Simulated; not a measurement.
**Run report: PtS$_{2}$, geometry relaxation**

System: PtS$_{2}$ (P4₂/mnm, 6 atoms in the cell).
Method: DFT, r2SCAN+rVV10, plane waves, PAW, no spin polarisation.

The structure was built on a prototype by a generator. The geometry comes from this level: PBEsol. Figures and captions count atoms from 1; the log counts them from 0 in places.

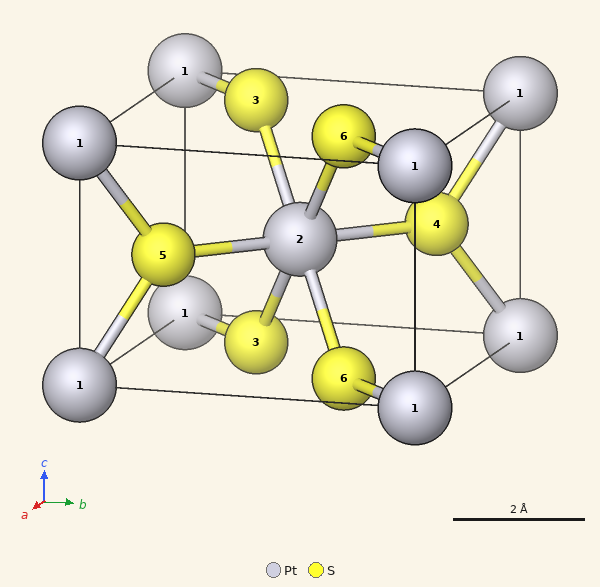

Fig. 1: The starting structure (ball-and-stick view of the cell of the calculation, seen slightly off an axis; atoms are numbered from 1 in the order of the input). An atom can appear more than once, as a periodic image.

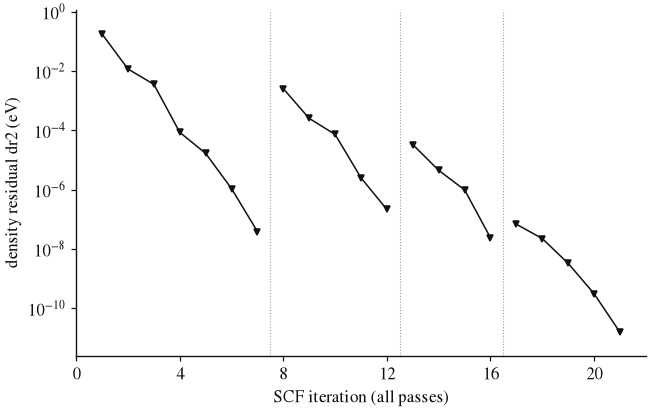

Fig. 2: Convergence of the self-consistent field: density residual dr2 against the SCF iteration. The dotted lines part the SCF passes of the relaxation: geometry steps, rejected trials and re-solves on a re-selected basis. The passes take 7, 5, 4 and 5 iterations.

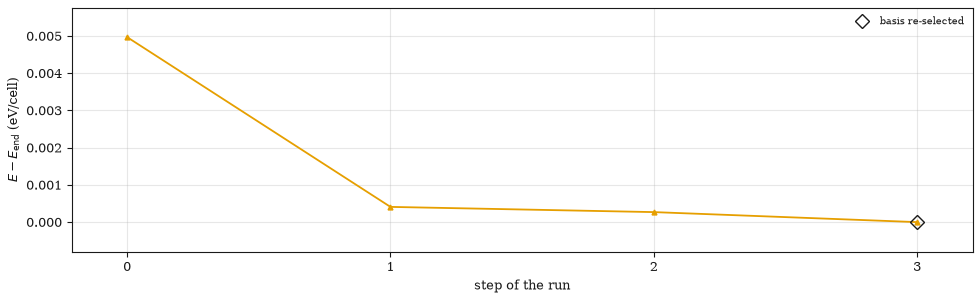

Fig. 3: Progress of the relaxation, step by step (the first geometry is step 0 here and step 1 in the log).

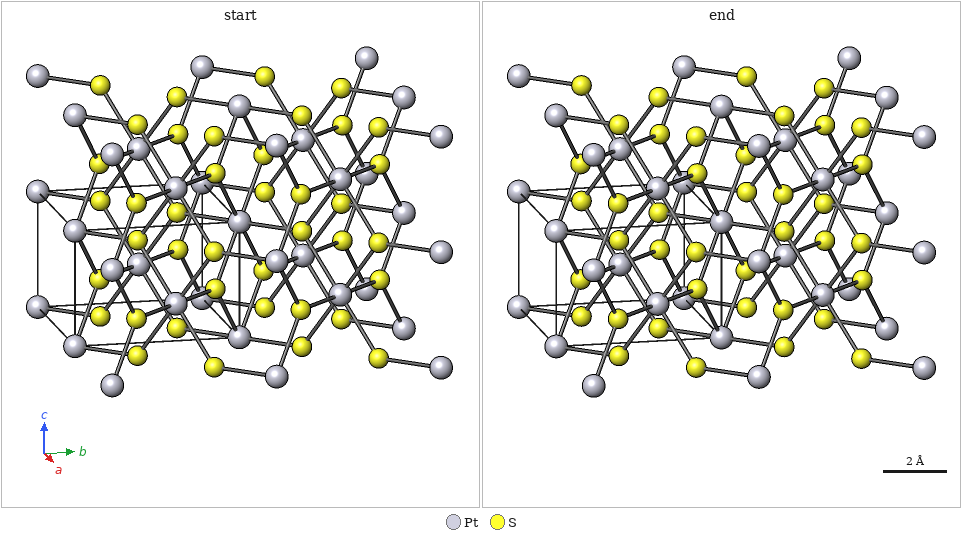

Fig. 4: Before (left) and after (right) the relaxation, at one scale (ball-and-stick view of the cell of the calculation, repeated 2 × 2 × 2, seen slightly off an axis). Over 2 geometry steps the energy falls by 4.7 meV per cell of the calculation. The largest force component goes from 0.028 to 0.003 eV/Å. The pressure goes from 1.30 to −0.01 GPa. The atoms keep their places relative to the cell (all moves are under 0.005 Å). Cell: a = b 5.369 → 5.396 Å (+0.5 %), c stays at 3.787 Å. Volume +1.0 %. Among the contacts that change: Pt1–S3 2.352 → 2.360 Å, Pt1–S4 2.382 → 2.388 Å. The space group stays P4_2/mnm (No. 136). A last SCF at the same geometry on a re-selected plane-wave basis shifts the energy by −0.3 meV per cell of the calculation. (Atoms are counted from 1 in the order of the input.)

The input and output of the run follow.

## Input file
```yaml
crystal:
  lattice:
    - [5.368748243, 0.0, 0.0]
    - [0.0, 5.368748243, 0.0]
    - [0.0, 0.0, 3.7873282845]
  atoms:
    - { symbol: Pt, position: [0.0, 0.0, 0.0] }
    - { symbol: Pt, position: [0.5, 0.5, 0.5] }
    - { symbol: S, position: [0.3097635784, 0.3097635784, 0.0] }
    - { symbol: S, position: [0.1902364216, 0.8097635784, 0.5] }
    - { symbol: S, position: [0.8097635784, 0.1902364216, 0.5] }
    - { symbol: S, position: [0.6902364216, 0.6902364216, 0.0] }
kpoints:
  mp_grid: { grid: [4, 4, 6] }
hamiltonian:
  xc: r2scan
  dispersion: rvv10
scf:
  occupations: { method: fermi_dirac, width: 0.03 }
relax:
  f_tol: 0.01
  cell: {}
  max_steps: 120
```

Command:
```bash
dft run input.yaml --threads 2 --pin off --max-ram 2211MiB --backend cpu --events-out ev --progress --plain --runs-dir out
```

## Output
```
Engine: dft, aarch64-unknown-linux-gnu
Pseudopotentials: kind: paw
Pseudopotential: Pt, paw, valence charge 18, recommended cutoff 500 eV (meta_gga), Pt.paw
Pseudopotential: S, paw, valence charge 6, recommended cutoff 500 eV (meta_gga), S.paw
Functional definition: r2SCAN+rVV10
  parameter k0 = 0.174
  parameter k1 = 0.065
  parameter a1 = 4.9479
  exchange = r2scan_x(k0 = k0, k1 = k1, a1 = a1)
  correlation = r2scan_c + rvv10(11.95, 0.0093)
Crystal: 6 atoms, lattice volume = 109.164 Å³
Basis set: ecut = 500 eV, 2729 PW (Γ), exchange–correlation on 180×180×128 points (64 copies of the dense FFT grid, shifted against one another)
Bands: 36, of which v1, the nominal top of the filled ones, is band 30 counted from 1 (29 counted from 0)
Symmetry: 16 space group operations
Space group: P42/mnm (ITA 136), of the structure as read, at distance tolerance 4.8e-5 Å
k-points: 24 of 96
Non-local potential: Pt, projectors of the file, l = 0: 3, l = 1: 2, l = 2: 2, l = 3: 1
Non-local potential: S, projectors of the file, l = 0: 2, l = 1: 2, l = 2: 2
PAW form: soft (Blöchl's): semilocal exchange-correlation on the pseudo side does not see the compensation charge
rVV10 density: all electrons in the spheres
PAW frozen core: Pt, regenerated for the run's functional (the file was generated under x = pbe(κ = 0.804, μ = 0.2195149727645171), c = pbe(β = 0.06672455060314922))
PAW frozen core: S, regenerated for the run's functional (the file was generated under x = pbe(κ = 0.804, μ = 0.2195149727645171), c = pbe(β = 0.06672455060314922))
PAW one-centre angular grid: Pt, 590 points (default); XC on 160 Gauss nodes
PAW one-centre angular grid: S, 302 points (default); XC on 160 Gauss nodes
Initial density: superposition of atomic densities (neutral atoms: chi_scale 0, normalization atom), corrected by the library's trained network
Initial wavefunctions: pseudopotential atomic-orbital guess
Functional: x = r2scan, c = r2scan + rvv10(b = 11.95, C = 0.0093); τ floored in thin density (d = 2e-4 eV/Å³)
SCF iter   1: F=—  HF=-28689.182902 eV  |F-HF|=—  |Δ(HF+E_count)|=         —  Δρ=1.13e-2  dr2=1.77e-1  dr2_τ=1.23e-1  ethr=1.77e-3  ⟨swp⟩=6.7  Hψ=3740  notcnv=0
preconditioner: auto → Kerker (q_TF=auto, 2.469 Å⁻¹)  [metal: Δε(μ)=0.032 eV  Ē_g=9.028 eV  σ=0.030 eV  W_gap=0.26  n_scr=30 (ndim 8)  ℏωp=23.6 eV  f_vac=0.000  D(μ)=9.61/eV (n_scr^D=112)]
SCF iter   2: F=—  HF=-28689.208613 eV  |F-HF|=—  |Δ(HF+E_count)|=   2.57e-2  Δρ=5.14e-3  dr2=1.18e-2  dr2_τ=9.84e-3  ethr=2.96e-4  ⟨swp⟩=2.6  Hψ=1617  notcnv=0  defer=26
SCF iter   3: F=—  HF=-28689.209706 eV  |F-HF|=—  |Δ(HF+E_count)|=   1.09e-3  Δρ=2.93e-3  dr2=3.57e-3  dr2_τ=1.73e-4  ethr=1.97e-5  ⟨swp⟩=1.0  Hψ=854  notcnv=0  defer=26
SCF iter   4: F=—  HF=-28689.209969 eV  |F-HF|=—  |Δ(HF+E_count)|=   2.63e-4  Δρ=2.97e-4  dr2=8.61e-5  dr2_τ=6.87e-6  ethr=5.94e-6  ⟨swp⟩=2.2  Hψ=1332  notcnv=0  defer=26
SCF iter   5: F=—  HF=-28689.209993 eV  |F-HF|=—  |Δ(HF+E_count)|=   2.40e-5  Δρ=9.19e-5  dr2=1.68e-5  dr2_τ=9.08e-7  ethr=1.43e-7  ⟨swp⟩=2.4  Hψ=1492  notcnv=0  defer=26
SCF iter   6: F=—  HF=-28689.209995 eV  |F-HF|=—  |Δ(HF+E_count)|=   1.94e-6  Δρ=2.60e-5  dr2=1.09e-6  dr2_τ=4.16e-8  ethr=2.80e-8  ⟨swp⟩=2.1  Hψ=1190  notcnv=0  defer=26
SCF iter   7: F=-28689.209995 eV  HF=-28689.209995 eV  |F-HF|=9.80e-9  |Δ(HF+E_count)|=   1.83e-8  Δρ=5.87e-6  dr2=3.89e-8  dr2_τ=2.00e-9  ethr=1.67e-10  ⟨swp⟩=5.0  Hψ=3201  notcnv=0
SCF 1 converged in 7 iterations: F = -28689.209995 eV  dr2 = 3.89e-8
  greatest PAW one-centre occupation: 1.000 electrons in one spin orbital (limit 2), on the Pt atom at site 1 (counted from 0), in its partial waves of l = 0
relax step   1: F+E_penalty+E_count = -28689.20999499 eV  Δ(F+E_penalty+E_count) = +0.000e0 eV  max|allowed force component| = 2.803e-2 eV/Å  Δτ_max = 0.0000 Å  P = +1.303 GPa  Ω = 109.164 Å³  (7 SCF iters, dr2 threshold 1.00e-7 eV, accepted)
Crystal: 6 atoms, lattice volume = 110.379 Å³
Basis set: ecut = 500 eV, 2737 PW (Γ), exchange–correlation on 180×180×128 points (64 copies of the dense FFT grid, shifted against one another)
rVV10 density: all electrons in the spheres
Initial density: handed on by an earlier stage of this run
Initial wavefunctions: those handed on with the density
iter 1 solved again at ethr=3.96e-6 eV; its pass at ethr=3.10e-3 eV (dr2=2.38e-3 eV) is discarded
SCF iter   1: F=—  HF=-28689.203382 eV  |F-HF|=—  |Δ(HF+E_count)|=         —  Δρ=1.52e-3  dr2=2.55e-3  dr2_τ=1.11e-2  ethr=3.96e-6  ⟨swp⟩=1.5  Hψ=4139  notcnv=0
preconditioner: auto → Kerker (q_TF=auto, 2.465 Å⁻¹)  [metal: Δε(μ)=0.039 eV  Ē_g=8.956 eV  σ=0.030 eV  W_gap=0.31  n_scr=30 (ndim 8)  ℏωp=23.4 eV  f_vac=0.000  D(μ)=9.56/eV (n_scr^D=112)]
SCF iter   2: F=—  HF=-28689.214518 eV  |F-HF|=—  |Δ(HF+E_count)|=   1.11e-2  Δρ=6.87e-4  dr2=2.54e-4  dr2_τ=1.14e-4  ethr=3.96e-6  ⟨swp⟩=2.0  Hψ=1629  notcnv=0
SCF iter   3: F=—  HF=-28689.214540 eV  |F-HF|=—  |Δ(HF+E_count)|=   2.26e-5  Δρ=3.54e-4  dr2=7.34e-5  dr2_τ=5.31e-6  ethr=4.24e-7  ⟨swp⟩=1.0  Hψ=864  notcnv=0
SCF iter   4: F=—  HF=-28689.214556 eV  |F-HF|=—  |Δ(HF+E_count)|=   1.58e-5  Δρ=4.95e-5  dr2=2.52e-6  dr2_τ=1.12e-7  ethr=1.22e-7  ⟨swp⟩=2.6  Hψ=1552  notcnv=0
SCF iter   5: F=-28689.214557 eV  HF=-28689.214557 eV  |F-HF|=1.80e-9  |Δ(HF+E_count)|=   9.99e-7  Δρ=1.44e-5  dr2=2.16e-7  dr2_τ=1.78e-8  ethr=1.00e-9  ⟨swp⟩=4.3  Hψ=2959  notcnv=0
SCF 2 converged in 5 iterations: F = -28689.214557 eV  dr2 = 2.16e-7
relax step   2: F+E_penalty+E_count = -28689.21455723 eV  Δ(F+E_penalty+E_count) = -4.562e-3 eV  max|allowed force component| = 1.651e-2 eV/Å  Δτ_max = 0.0054 Å  P = -0.138 GPa  Ω = 110.379 Å³  energy of the carried Pulay correction = -2.933e-4 eV  (5 SCF iters, dr2 threshold 6.00e-7 eV, accepted)
Crystal: 6 atoms, lattice volume = 110.266 Å³
rVV10 density: all electrons in the spheres
iter 1 solved again at ethr=4.70e-8 eV; its pass at ethr=3.10e-3 eV (dr2=2.82e-5 eV) is discarded
SCF iter   1: F=—  HF=-28689.214574 eV  |F-HF|=—  |Δ(HF+E_count)|=         —  Δρ=2.17e-4  dr2=3.33e-5  dr2_τ=1.43e-4  ethr=4.70e-8  ⟨swp⟩=3.3  Hψ=4223  notcnv=0
preconditioner: auto → Kerker (q_TF=auto, 2.465 Å⁻¹)  [metal: Δε(μ)=0.033 eV  Ē_g=8.968 eV  σ=0.030 eV  W_gap=0.27  n_scr=30 (ndim 8)  ℏωp=23.5 eV  f_vac=0.000  D(μ)=9.50/eV (n_scr^D=112)]
SCF iter   2: F=—  HF=-28689.214696 eV  |F-HF|=—  |Δ(HF+E_count)|=   1.22e-4  Δρ=1.06e-4  dr2=4.51e-6  dr2_τ=1.31e-6  ethr=4.70e-8  ⟨swp⟩=2.0  Hψ=1491  notcnv=0
SCF iter   3: F=—  HF=-28689.214697 eV  |F-HF|=—  |Δ(HF+E_count)|=   1.03e-6  Δρ=4.61e-5  dr2=9.90e-7  dr2_τ=8.38e-8  ethr=7.52e-9  ⟨swp⟩=1.0  Hψ=864  notcnv=0
SCF iter   4: F=-28689.214697 eV  HF=-28689.214697 eV  |F-HF|=1.67e-8  |Δ(HF+E_count)|=   3.91e-7  Δρ=6.19e-6  dr2=2.41e-8  dr2_τ=1.38e-9  ethr=1.15e-10  ⟨swp⟩=3.2  Hψ=3883  notcnv=0
SCF 3 converged in 4 iterations: F = -28689.214697 eV  dr2 = 2.41e-8
relax step   3: F+E_penalty+E_count = -28689.21469735 eV  Δ(F+E_penalty+E_count) = -1.401e-4 eV  max|allowed force component| = 3.027e-3 eV/Å  Δτ_max = 0.0015 Å  P = -0.010 GPa  Ω = 110.266 Å³  energy of the carried Pulay correction = -2.663e-4 eV  (4 SCF iters, dr2 threshold 6.89e-8 eV, accepted)
rVV10 density: all electrons in the spheres
Initial wavefunctions: pseudopotential atomic-orbital guess (no wavefunctions were taken with the density)
iter 1 solved again at ethr=1.28e-7 eV; its pass at ethr=3.10e-3 eV (dr2=7.69e-5 eV) is discarded
SCF iter   1: F=—  HF=-28689.214964 eV  |F-HF|=—  |Δ(HF+E_count)|=         —  Δρ=2.10e-5  dr2=6.86e-8  dr2_τ=4.71e-7  ethr=1.28e-7  ⟨swp⟩=3.2  Hψ=5942  notcnv=0
preconditioner: auto → Kerker (q_TF=auto, 2.465 Å⁻¹)  [metal: Δε(μ)=0.034 eV  Ē_g=8.968 eV  σ=0.030 eV  W_gap=0.27  n_scr=30 (ndim 8)  ℏωp=23.5 eV  f_vac=0.000  D(μ)=9.50/eV (n_scr^D=112)]
SCF iter   2: F=—  HF=-28689.214966 eV  |F-HF|=—  |Δ(HF+E_count)|=   2.56e-6  Δρ=1.12e-5  dr2=2.26e-8  dr2_τ=3.05e-8  ethr=1.14e-10  ⟨swp⟩=2.0  Hψ=1582  notcnv=0
SCF iter   3: F=—  HF=-28689.214966 eV  |F-HF|=—  |Δ(HF+E_count)|=   7.47e-8  Δρ=1.53e-6  dr2=3.30e-9  dr2_τ=9.24e-10  ethr=3.76e-11  ⟨swp⟩=2.0  Hψ=1390  notcnv=0
SCF iter   4: F=—  HF=-28689.214966 eV  |F-HF|=—  |Δ(HF+E_count)|=  3.64e-12  Δρ=6.26e-7  dr2=3.14e-10  dr2_τ=6.89e-11  ethr=5.51e-12  ⟨swp⟩=2.2  Hψ=1283  notcnv=0
SCF iter   5: F=-28689.214966 eV  HF=-28689.214966 eV  |F-HF|=3.64e-12  |Δ(HF+E_count)|=  3.20e-10  Δρ=1.51e-7  dr2=1.57e-11  dr2_τ=4.83e-12  ethr=1.00e-12  ⟨swp⟩=4.5  Hψ=2974  notcnv=0
SCF 4 converged in 5 iterations: F = -28689.214966 eV  dr2 = 1.57e-11
relax step   4: F+E_penalty+E_count = -28689.21496622 eV  Δ(F+E_penalty+E_count) = -2.689e-4 eV  max|allowed force component| = 3.042e-3 eV/Å  Δτ_max = 0.0000 Å  P = -0.009 GPa  Ω = 110.266 Å³  stress off target by 4.27e-2 GPa  SCF on the basis re-selected at this cell (its energy is not comparable with the rows above)  (5 SCF iters)
basis re-selected at this cell: Δ(F+E_penalty+E_count) = -2.689e-4 eV, ΔP = +0.001 GPa vs the last step (what re-selecting the basis moved, of the pressure what is left beyond the Pulay correction that the steps carried, after the strain that the cell walked since its last selection, with what the two solves' SCF thresholds leave and, on support functions, any second-order correction that the steps lacked; it is no measure of the basis error at this ecutwfc). This SCF's stress stands 4.27e-2 GPa from its target on what of the cell is left free (relax.cell.stress_tol is 5.00e-2 GPa) and its largest allowed force component is 3.04e-3 eV/Å (relax.f_tol is 1.00e-2 eV/Å): within both
SCF converged after 5 iterations
Free energy (F): -28689.214966 eV
Harris-Foulkes:  -28689.214966 eV  (|F-HF|=3.64e-12)
Internal energy: -28689.188223 eV  (E = F + TS)
E sigma→0 (E₀):  -28689.201595 eV
Entropy (-TS):   -0.026743 eV (-4.457 meV/atom)
Fermi energy:    10.347723 eV
--- Per-component energies (eV) ---
  E_band       = -697.679361
  E_kinetic    = 1698.350489
  E_local      = -5644.416755  (includes V_loc(G=0)·N_el)
  E_nonlocal   = 513.818233
  E_hartree    = 2168.812321
  E_xc         = -857.425473
  E_vxc        = -1050.508482  (∫ρ·V_xc dr)
  E_paw        = -21395.849342  (= ΣΔE_a)
  E_vpaw       = -613.392564  (= ΣTr[D̂ρ^β])
  E_aug_tail   = 0.000242  (compensation charges beyond the density's cutoff)
  E_vtau       = 60.844684  (kinetic-family band-sum trace: ∫τ·v_τ [+ j·A + Jᵃ·Aᵃ] dr)
  E_ewald      = -5171.575882
  E_core_change = -0.902056  (= ΣΔE_core)
  E_smearing   = -0.026743  (= −TS)
  E_closure    = 0.000000  (closes the sum)
  Σ components = -28689.214966   (vs F -28689.214966, Δ=0.00e0)
--- Forces (eV/Å), atoms counted from 1 ---
  atom   1  Pt    -0.00000000     0.00000000    -0.00000000
  atom   2  Pt     0.00000000    -0.00000000     0.00000000
  atom   3  S      0.00304244     0.00304244     0.00000000
  atom   4  S     -0.00304244     0.00304244     0.00000000
  atom   5  S      0.00304244    -0.00304244    -0.00000000
  atom   6  S     -0.00304244    -0.00304244    -0.00000000
  max |Σ_I F_I| component: 3.47e-17 eV/Å
--- Stress (GPa, compression-positive) ---
        0.007877      -0.000000      -0.000000
       -0.000000       0.007877       0.000000
       -0.000000       0.000000      -0.042726
  P = ⅓ Tr σ = -0.0090 GPa (-0.090 kbar)
--- Relaxed structure (3 steps of the walk, 3 accepted, 1 SCFs on fresh bases) ---
  F+E_penalty+E_count = -28689.21496622 eV   max|allowed force component| = 3.042e-3 eV/Å   (the final SCF, on the basis selected at the relaxed cell)
  cell:  # Å, volume = 110.2662 Å³
    - [5.3961510083112, -1.8930491995831766e-34, 2.2716590394998123e-33]
    - [2.704355999404538e-35, 5.3961510083112, 1.8930491995831766e-34]
    - [1.8314497465971025e-33, 1.3354321068937206e-34, 3.7868170767133957]
  atoms:
    - { symbol: Pt, position: [-2.0194692010360692e-20, -7.286698914662766e-35, 3.575527100962813e-36] }
    - { symbol: Pt, position: [0.5, 0.5, 0.5] }
    - { symbol: S, position: [0.3092460726214354, 0.3092460726214354, 1.02498443560934e-34] }
    - { symbol: S, position: [0.19075392737856467, 0.8092460726214354, 0.5] }
    - { symbol: S, position: [0.8092460726214354, 0.19075392737856467, 0.5] }
    - { symbol: S, position: [0.6907539273785647, 0.6907539273785647, -1.5176126139642172e-34] }
```

## Trajectory as extended XYZ (Å, eV, eV/Å), 4 frames, from step=1 to step=4
```
6
Lattice="5.3687 0.0000 0.0000 0.0000 5.3687 0.0000 0.0000 0.0000 3.7873" Properties=species:S:1:pos:R:3:forces:R:3 step=1 energy=-28689.21000 pressure_GPa=1.30
Pt    0.0000    0.0000    0.0000    0.0000   0.0000   0.0000
Pt    2.6844    2.6844    1.8937    0.0000   0.0000   0.0000
S     1.6630    1.6630    0.0000   -0.0280  -0.0280   0.0000
S     1.0213    4.3474    1.8937    0.0280  -0.0280   0.0000
S     4.3474    1.0213    1.8937   -0.0280   0.0280   0.0000
S     3.7057    3.7057    0.0000    0.0280   0.0280   0.0000
6
Lattice="5.3997 0.0000 0.0000 0.0000 5.3997 0.0000 0.0000 0.0000 3.7858" Properties=species:S:1:pos:R:3:forces:R:3 step=2 energy=-28689.21456 pressure_GPa=-0.14
Pt    0.0000    0.0000    0.0000    0.0000   0.0000   0.0000
Pt    2.6998    2.6998    1.8929    0.0000   0.0000   0.0000
S     1.6688    1.6688    0.0000    0.0165   0.0165   0.0000
S     1.0310    4.3686    1.8929   -0.0165   0.0165   0.0000
S     4.3686    1.0310    1.8929    0.0165  -0.0165   0.0000
S     3.7309    3.7309    0.0000   -0.0165  -0.0165   0.0000
6
Lattice="5.3962 0.0000 0.0000 0.0000 5.3962 0.0000 0.0000 0.0000 3.7868" Properties=species:S:1:pos:R:3:forces:R:3 step=3 energy=-28689.21470 pressure_GPa=-0.01
Pt    0.0000    0.0000    0.0000    0.0000   0.0000   0.0000
Pt    2.6981    2.6981    1.8934    0.0000   0.0000   0.0000
S     1.6687    1.6687    0.0000    0.0030   0.0030   0.0000
S     1.0293    4.3668    1.8934   -0.0030   0.0030   0.0000
S     4.3668    1.0293    1.8934    0.0030  -0.0030   0.0000
S     3.7274    3.7274    0.0000   -0.0030  -0.0030   0.0000
6
Lattice="5.3962 0.0000 0.0000 0.0000 5.3962 0.0000 0.0000 0.0000 3.7868" Properties=species:S:1:pos:R:3:forces:R:3 step=4 energy=-28689.21497 pressure_GPa=-0.01
Pt    0.0000    0.0000    0.0000    0.0000   0.0000   0.0000
Pt    2.6981    2.6981    1.8934    0.0000   0.0000   0.0000
S     1.6687    1.6687    0.0000    0.0030   0.0030   0.0000
S     1.0293    4.3668    1.8934   -0.0030   0.0030   0.0000
S     4.3668    1.0293    1.8934    0.0030  -0.0030   0.0000
S     3.7274    3.7274    0.0000   -0.0030  -0.0030   0.0000
```

## Results in brief

```json
{"quantity": "outcome", "value": "converged"}
{"quantity": "space group (tolerance 0.01 Å)", "value": "P4₂/mnm (136)"}
{"quantity": "electrons treated", "value": "60"}
{"quantity": "free energy", "value": "−28689.2150 eV"}
{"quantity": "Fermi energy", "value": "10.348 eV"}
{"quantity": "pressure", "value": "−0.01 GPa"}
{"quantity": "final volume", "value": "110.27 Å³"}
{"quantity": "largest force (length of the vector) at the end", "value": "0.004 eV/Å"}
{"quantity": "final cell", "value": "a = 5.396 Å, b = 5.396 Å, c = 3.787 Å, α = 90.00°, β = 90.00°, γ = 90.00°"}
{"quantity": "hardware", "value": "2 threads of Arm Neoverse V2, 24 GiB of memory available, shared host"}
{"quantity": "wall time", "value": "25 s (CPU time 48 s)"}
{"quantity": "peak memory", "value": "0.74 GiB"}
```

## Remarks

Spin–orbit coupling is left out, which matters for Pt.
